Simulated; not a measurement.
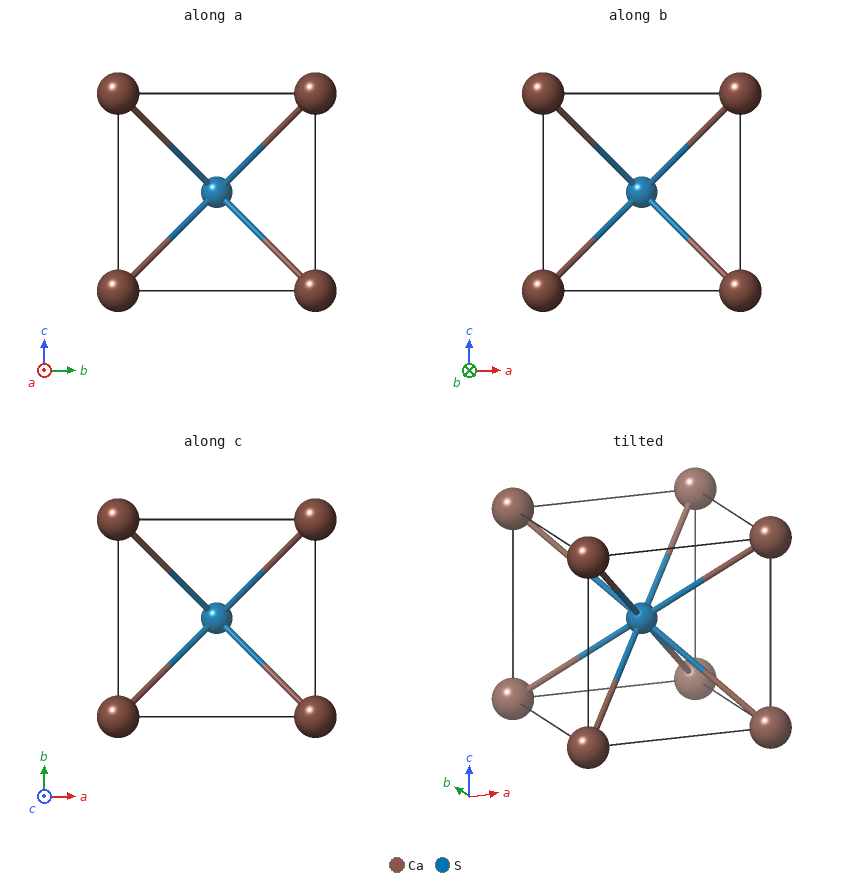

This ball-and-stick model is shown along the a axis, along the b axis, along the c axis and slightly off an axis. The wireframe shows the conventional unit cell.

Lattice parameters: a = 3.4823 Å, b = 3.4823 Å, c = 3.4823 Å, α = 90.000°, β = 90.000°, γ = 90.000°.

Give the structure in the form of a CIF in P1 with every atom of the cell.

```cif
data_structure
_symmetry_space_group_name_H-M 'P 1'
_symmetry_Int_Tables_number 1
_cell_length_a 3.4823
_cell_length_b 3.4823
_cell_length_c 3.4823
_cell_angle_alpha 90.000
_cell_angle_beta 90.000
_cell_angle_gamma 90.000
_cell_volume 42.23
loop_
_atom_site_label
_atom_site_type_symbol
_atom_site_fract_x
_atom_site_fract_y
_atom_site_fract_z
_atom_site_occupancy
Ca1 Ca 0.0000 0.0000 0.0000 1
S1 S 0.5000 0.5000 0.5000 1
```

The cell started as a structure type filled with these elements by a generator (whether the compound takes this form wasn't checked). A relaxation with the program, DFT, HSE06, plane waves, PAW gave the geometry drawn.

Time and hardware: the HSE06 relaxation behind this (2 atoms in its input) took 19 s of wall time on 2 threads of AMD EPYC 7R43 (Zen 3), with a peak memory of 0.61 GiB. The host was shared, so the time is rough. The program was a development build.
